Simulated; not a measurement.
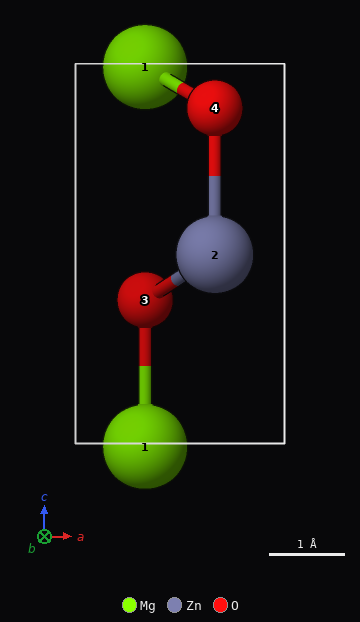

**Figure 1.** The input geometry (ball-and-stick view of the cell of the calculation, along the b axis; atoms are numbered from 1 in the order of the input). Near neighbours in the crystal (not all of them lie inside the picture): Mg has 4 O at 1.96 to 1.98 Å; Zn has 4 O at 1.98 Å; O has 1 Mg at 1.98 Å and 3 Zn at 1.98 Å; O has 3 Mg at 1.96 Å and 1 Zn at 1.98 Å.

**MgZnO2: band-structure calculation (part 1 of 2)**

- system: MgZnO2 (4 atoms in the cell)
- method: DFT, HSE06, plane waves, PAW, no spin polarisation (unnamed code)

The structure was built on a prototype by a generator; it need not be a known phase. The geometry comes from this level: r2SCAN. Figures and captions count atoms from 1; the log counts them from 0 in places.

## What the program printed
```
Warning: output.stress: scf.convergence.dr2_threshold = 1e-7 eV (the SCF's general default) is looser than the 4e-10 eV advised for a printed stress (1e-10 eV for each atom of the cell: 4). What an SCF threshold leaves in a stress goes as its square root, and in the free energy as the threshold itself, and one threshold admits the most on a small cell: of the crystals measured, under no hybrid functional and no lock of the moments, on runs that ended without the residual-converged pass, on stresses that held no estimate of that error, the worst erred by over 100 MPa in a component at 1e-7 eV an atom and by under 5 at 1e-10. Set scf.convergence.dr2_threshold to 4e-10 eV or tighter. The threshold is an SCF's pass mark: one that does not reach it within its budget of iterations ends unconverged, or closes short of it on a stop that the run arms, and scf.convergence.dr2_threshold's page says what that costs each kind of run
Warning: output.stress: scf.exx.energy_threshold = 1e-6 eV is looser than the 4e-8 eV advised for a stress under a hybrid functional (1e-8 eV for each atom of the cell: 4). Every SCF of the exchange loop can meet its threshold on dr2 while the loop round them stops early: no threshold on dr2 bounds what that leaves in the stress. Set scf.exx.energy_threshold to 4e-8 eV or tighter. The threshold is the loop's pass mark: a loop that does not reach it within its budget of cycles ends unconverged, and scf.exx.energy_threshold's page has the law
scf.n_extra_bands = 5 over 17 filled bands (N_el = 34.0): the run solves 22 bands
Engine: dft, aarch64-unknown-linux-gnu
Pseudopotentials: kind: paw
Pseudopotential: Mg, paw, valence charge 10, recommended cutoff 420 eV (normal), Mg.paw
Pseudopotential: Zn, paw, valence charge 12, recommended cutoff 420 eV (normal), Zn.paw
Pseudopotential: O, paw, valence charge 6, recommended cutoff 420 eV (normal), O.paw
Functional definition: HSE06
  parameter a = 0.25
  parameter omega = 0.11/bohr
  exchange = pbe_x - a*pbe_x_sr(omega) + a*exact_x_sr(omega)
  correlation = pbe_c
davidson cushion auto → on  (no smearing: the cushion is to keep the highest requested band from converging to the state above it; pin scf.eigensolver.cushion to override)
Crystal: 4 atoms, lattice volume = 47.228 Å³
Basis set: ecut = 420 eV, 953 PW (Γ), exchange–correlation on 48×48×72 points (8 copies of the dense FFT grid, shifted against one another)
Bands: 22, of which v1, the nominal top of the filled ones, is band 17 counted from 1 (16 counted from 0)
Symmetry: 6 space group operations
Space group: P3m1 (ITA 156), of the structure as read, at distance tolerance 3.6e-5 Å
k-points: 24 of 144 (time reversal used)
Non-local potential: Mg, projectors of the file, l = 0: 3, l = 1: 2, l = 2: 1
Non-local potential: Zn, projectors of the file, l = 0: 2, l = 1: 2, l = 2: 3, l = 3: 1
Non-local potential: O, projectors of the file, l = 0: 2, l = 1: 2, l = 2: 1
PAW form: soft (Blöchl's): semilocal exchange-correlation on the pseudo side does not see the compensation charge
PAW frozen core: Mg, regenerated for the run's functional, and the local potential with it (the file was generated under x = pbe(κ = 0.804, μ = 0.2195149727645171), c = pbe(β = 0.06672455060314922))
PAW frozen core: Zn, regenerated for the run's functional, and the local potential with it (the file was generated under x = pbe(κ = 0.804, μ = 0.2195149727645171), c = pbe(β = 0.06672455060314922))
PAW frozen core: O, regenerated for the run's functional, and the local potential with it (the file was generated under x = pbe(κ = 0.804, μ = 0.2195149727645171), c = pbe(β = 0.06672455060314922))
PAW one-centre angular grid: Mg, 110 points (default); XC on 96 Gauss nodes
PAW one-centre angular grid: Zn, 590 points (default); XC on 64 Gauss nodes
PAW one-centre angular grid: O, 110 points (default); XC on 96 Gauss nodes
Initial density: superposition of atomic densities (neutral atoms: chi_scale 0, normalization atom), corrected by the library's trained network
Initial wavefunctions: pseudopotential atomic-orbital guess
Functional: x = pbe(κ = 0.804, μ = 0.2195149727645171), c = pbe(β = 0.06672455060314922), warm-up for x = pbe(κ = 0.804, μ = 0.2195149727645171) + 0.25 (exact − pbe) at short range (hse, ω = 0.20786987370883472 Å⁻¹), c = pbe(β = 0.06672455060314922); HSE06 as pw.x's `hse` composes it (authors' and Libxc's form: `xc: wpbeh`)
SCF iter   1: F=—  HF=-6380.853107 eV  |F-HF|=—  |Δ(HF+E_count)|=         —  Δρ=2.03e-3  dr2=1.39e-3  ethr=1.77e-3  ⟨swp⟩=9.2  Hψ=2645  notcnv=0
preconditioner: auto → none  [insulator: Δε(μ)=1.845 eV  Ē_g=14.091 eV  n_scr=22 (ndim 8)  ℏωp=27.6 eV  f_vac=0.037]
SCF iter   2: F=—  HF=-6380.853255 eV  |F-HF|=—  |Δ(HF+E_count)|=   1.48e-4  Δρ=1.42e-3  dr2=5.89e-4  ethr=4.09e-6  ⟨swp⟩=4.5  Hψ=2018  notcnv=0
iter 3 solved again at ethr=6.72e-8 eV; its pass at ethr=1.73e-6 eV (dr2=2.28e-5 eV) is discarded
SCF iter   3: F=-6380.853047 eV  HF=-6380.853030 eV  |F-HF|=1.65e-5  |Δ(HF+E_count)|=   2.25e-4  Δρ=3.30e-4  dr2=2.28e-5  ethr=6.72e-8  ⟨swp⟩=2.1  Hψ=2727  notcnv=0
SCF 1 stopped early in 3 iterations: F = -6380.853047 eV  dr2 = 2.28e-5
  greatest PAW one-centre occupation: 1.000 electrons in one spin orbital (limit 2), on the Mg atom at site 0 (counted from 0), in its partial waves of l = 0
Initial density: handed on by an earlier stage of this run
Initial wavefunctions: those handed on with the density
Functional: x = pbe(κ = 0.804, μ = 0.2195149727645171) + 0.25 (exact − pbe) at short range (hse, ω = 0.20786987370883472 Å⁻¹), c = pbe(β = 0.06672455060314922); HSE06 as pw.x's `hse` composes it (authors' and Libxc's form: `xc: wpbeh`)
Exchange kernel: α = 0.2500, screened, ω = 0.2079 Å⁻¹, Wigner–Seitz truncation, v(0) = 1044.6195 eV·Å³, q-mesh 6×6×4, nearest image of the exchange supercell L = 19.56 Å, pair-density grid 15×15×25, without the augmentation charges, whose exchange is taken in its separable form by FFT convolution over the k-point mesh (sized by the pseudopotential files, 20×20×36 at the most), smooth part of the exact exchange by density-matrix convolution
Frozen-core exchange: fock
SCF iter   1: F=—  HF=-6380.910366 eV  |F-HF|=—  |Δ(HF+E_count)|=         —  Δρ=1.95e-2  dr2=9.99e-2  ethr=6.71e-7  ⟨swp⟩=7.2  Hψ=2823  notcnv=0
preconditioner: auto → none  [insulator: Δε(μ)=3.611 eV  Ē_g=16.873 eV  n_scr=22 (ndim 8)  ℏωp=27.6 eV  f_vac=0.037]
SCF iter   2: F=—  HF=-6380.879107 eV  |F-HF|=—  |Δ(HF+E_count)|=   3.13e-2  Δρ=4.24e-3  dr2=5.74e-3  ethr=6.71e-7  ⟨swp⟩=5.0  Hψ=2287  notcnv=0
SCF iter   3: F=—  HF=-6380.889838 eV  |F-HF|=—  |Δ(HF+E_count)|=   1.07e-2  Δρ=4.56e-3  dr2=4.96e-3  ethr=6.71e-7  ⟨swp⟩=4.2  Hψ=2102  notcnv=0
SCF iter   4: F=—  HF=-6380.888936 eV  |F-HF|=—  |Δ(HF+E_count)|=   9.02e-4  Δρ=1.68e-3  dr2=6.19e-4  ethr=6.71e-7  ⟨swp⟩=4.0  Hψ=1824  notcnv=0
SCF iter   5: F=—  HF=-6380.889626 eV  |F-HF|=—  |Δ(HF+E_count)|=   6.90e-4  Δρ=8.19e-4  dr2=2.04e-4  ethr=6.71e-7  ⟨swp⟩=3.5  Hψ=1579  notcnv=0
SCF iter   6: F=—  HF=-6380.889558 eV  |F-HF|=—  |Δ(HF+E_count)|=   6.77e-5  Δρ=3.07e-4  dr2=4.65e-5  ethr=5.78e-7  ⟨swp⟩=3.0  Hψ=1582  notcnv=0
SCF iter   7: F=-6380.889544 eV  HF=-6380.889546 eV  |F-HF|=1.65e-6  |Δ(HF+E_count)|=   1.23e-5  Δρ=3.96e-5  dr2=9.00e-7  ethr=1.15e-7  ⟨swp⟩=3.0  Hψ=1324  notcnv=0
SCF 2 stopped early in 7 iterations: F = -6380.889544 eV  dr2 = 9.00e-7
  Residual-converged pass: ⟨swp⟩=4.0  Hψ=1719  notcnv=0  max |occ|·‖R‖ = 6.4e-6 eV (tolerance 6.7e-6 eV)  dr2=8.69e-7  dr2_onsite=9.36e-8  max |Δocc| = 0.0e0
hybrid outer 1: dexx = +1.595e-2 eV, tail = 8.21e-5 eV
Exchange kernel: α = 0.2500, screened, ω = 0.2079 Å⁻¹, Wigner–Seitz truncation, v(0) = 1044.6195 eV·Å³, q-mesh 6×6×4, nearest image of the exchange supercell L = 19.56 Å, pair-density grid 15×15×25, without the augmentation charges, whose exchange is taken in its separable form by FFT convolution over the k-point mesh (sized by the pseudopotential files, 20×20×36 at the most), smooth part of the exact exchange by density-matrix convolution
Frozen-core exchange: fock
SCF iter   1: F=—  HF=-6380.888836 eV  |F-HF|=—  |Δ(HF+E_count)|=         —  Δρ=1.16e-4  dr2=5.00e-6  ethr=1.21e-6  ⟨swp⟩=3.0  Hψ=1217  notcnv=0
preconditioner: auto → none  [insulator: Δε(μ)=3.536 eV  Ē_g=16.684 eV  n_scr=22 (ndim 8)  ℏωp=27.6 eV  f_vac=0.049]
SCF iter   2: F=—  HF=-6380.888837 eV  |F-HF|=—  |Δ(HF+E_count)|=   2.66e-7  Δρ=2.96e-5  dr2=4.46e-7  ethr=1.07e-8  ⟨swp⟩=4.0  Hψ=1839  notcnv=0
SCF iter   3: F=—  HF=-6380.888838 eV  |F-HF|=—  |Δ(HF+E_count)|=   9.57e-7  Δρ=1.76e-5  dr2=1.10e-7  ethr=8.37e-10  ⟨swp⟩=4.1  Hψ=1663  notcnv=0  defer=1
SCF iter   4: F=—  HF=-6380.888838 eV  |F-HF|=—  |Δ(HF+E_count)|=   1.88e-8  Δρ=4.12e-6  dr2=1.08e-8  ethr=2.73e-10  ⟨swp⟩=3.0  Hψ=1356  notcnv=0
SCF iter   5: F=—  HF=-6380.888838 eV  |F-HF|=—  |Δ(HF+E_count)|=   3.41e-8  Δρ=4.86e-6  dr2=9.82e-9  ethr=1.47e-11  ⟨swp⟩=4.5  Hψ=1762  notcnv=0  defer=4
SCF iter   6: F=-6380.888838 eV  HF=-6380.888838 eV  |F-HF|=4.62e-10  |Δ(HF+E_count)|=   2.48e-9  Δρ=1.15e-6  dr2=5.38e-10  ethr=1.47e-11  ⟨swp⟩=3.1  Hψ=1499  notcnv=0
SCF 3 converged in 6 iterations: F = -6380.888838 eV  dr2 = 5.38e-10
  Residual-converged pass: ⟨swp⟩=3.1  Hψ=1355  notcnv=0  max |occ|·‖R‖ = 5.5e-7 eV (tolerance 6.3e-7 eV)  dr2=5.35e-10  dr2_onsite=9.47e-11  max |Δocc| = 0.0e0
```

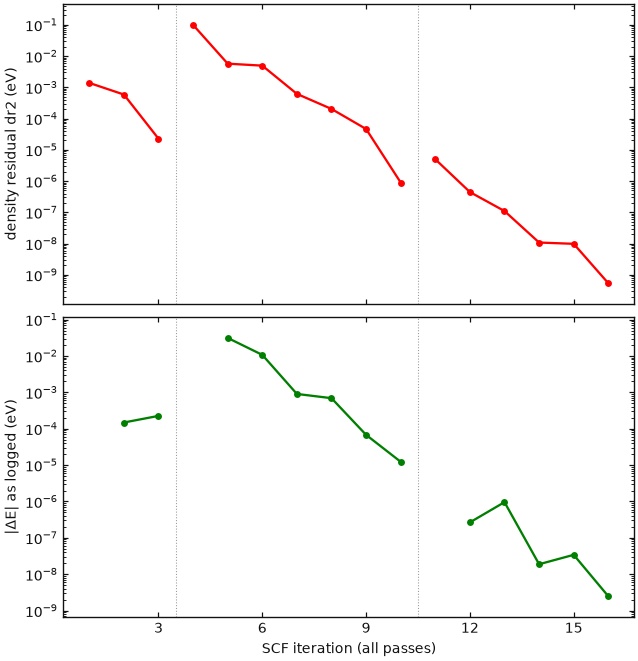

**Figure 2.** Convergence of the self-consistent field: density residual dr2 and size of the energy change against the SCF iteration. The run starts with a semilocal functional; after that each stretch between dotted lines is one SCF of the hybrid functional between two exact rebuilds of the exchange operator by the outer loop. Early passes are stopped at a loose threshold. The passes take 3, 7 and 6 iterations.

```
hybrid outer 2: dexx = +1.005e-6 eV, tail = 2.55e-8 eV, Δε = 4.61e-3 eV (about 1.19e-4 eV left of the loop's levels), ΔF = 4.37e-3 eV/Å (tail 7.99e-4)
NSCF: frozen V_eff on 6 k-points
hybrid SCF converged: 2 outer / 13 inner (+3 warm-up), last move |dexx| = 1.00e-6 eV, tail = 2.55e-8 eV
Stability not checked: this state was not tested for a lower state beside it, because the functional holds exact exchange (a hybrid, or Hartree-Fock), whose exchange loop this test does not read (fock_operator; see scf.lower_state_search)
Free energy (F): -6380.888838 eV
Frozen-core exchange: fock
Harris-Foulkes:  -6380.888838 eV  (|F-HF|=4.62e-10)
Internal energy: -6380.888838 eV  (E = F + TS)
E sigma→0 (E₀):  -6380.888838 eV
Fermi energy:    5.094630 eV
--- Per-component energies (eV) ---
  E_band       = -384.560433
  E_kinetic    = 562.407246
  E_local      = -3887.815710  (includes V_loc(G=0)·N_el)
  E_nonlocal   = 812.008655
  E_hartree    = 1503.617573
  E_xc         = -251.459827
  E_vxc        = -222.491627  (∫ρ·V_xc dr)
  E_exx        = -132.769020  (= α·E_x^exact, valence–valence)
  E_paw        = -2373.973391  (= ΣΔE_a)
  E_vpaw       = -390.371051  (= ΣTr[D̂ρ^β])
  E_aug_tail   = 0.004507  (compensation charges beyond the density's cutoff)
  E_ewald      = -2613.461339
  E_core_change = 0.552466  (= ΣΔE_core)
  E_smearing   = -0.000000  (= −TS)
  E_closure    = 0.000001  (closes the sum)
  Σ components = -6380.888838   (vs F -6380.888838, Δ=9.09e-13)
--- Forces (eV/Å), atoms counted from 1 ---
  atom   1  Mg    -0.00000000     0.00000000     0.02601726
  atom   2  Zn     0.00000000    -0.00000000    -0.02582584
  atom   3  O      0.00000000    -0.00000000    -0.03683748
  atom   4  O      0.00000000    -0.00000000     0.03641127
  max |Σ_I F_I| component: 2.35e-4 eV/Å
--- Stress (GPa, compression-positive) ---
        0.777349      -0.000000       0.000000
       -0.000000       0.777349       0.000000
        0.000000       0.000000       0.761787
  P = ⅓ Tr σ = 0.7722 GPa (7.722 kbar)
--- Band table (eV; the first three rows and the last of 24) ---
  k-point 0: bands = ["-71.7051", "-36.6259", "-36.5967", "-36.5967", "-13.7217", "-12.8626", "-1.1153", "-1.1153", "-0.6433", "-0.1846", "-0.1846", "0.4448", "3.7314", "3.7314", "4.8719", "5.0946", "5.0946", "8.6315", "13.8685", "16.1831", "20.6106", "20.6106"]
  k-point 1: bands = ["-71.7051", "-36.6259", "-36.5967", "-36.5967", "-13.6227", "-12.9725", "-1.1163", "-1.1163", "-0.9073", "-0.1914", "-0.1914", "0.9785", "3.7736", "3.7736", "4.2068", "5.0647", "5.0647", "9.5494", "13.1000", "16.9253", "20.4619", "20.4619"]
  k-point 2: bands = ["-71.7051", "-36.6260", "-36.5967", "-36.5967", "-13.4673", "-13.1387", "-1.1176", "-1.1176", "-1.0765", "-0.1983", "-0.1983", "1.5361", "3.5287", "3.8177", "3.8177", "5.0324", "5.0324", "10.8629", "11.9165", "18.5361", "18.7031", "20.3488"]
  k-point 23: bands = ["-71.7029", "-36.6245", "-36.6216", "-36.6145", "-12.9458", "-12.6334", "-0.8885", "-0.6740", "-0.5851", "-0.2245", "0.1547", "0.6556", "1.8630", "2.1453", "2.7548", "3.8493", "4.2904", "14.7700", "15.2653", "15.7344", "15.9542", "16.6122"]
```

Time and hardware: the HSE06 single point behind this (4 atoms in its input) took 64 s (wall time) on 2 threads of Arm Neoverse V1, with a peak memory of 1.3 GiB. The command was `dft run input.yaml --threads 2 --pin off --max-ram 2211MiB --backend cpu --events-out ev --progress --plain --runs-dir out`. The host was shared, and the unnamed code was a development build.
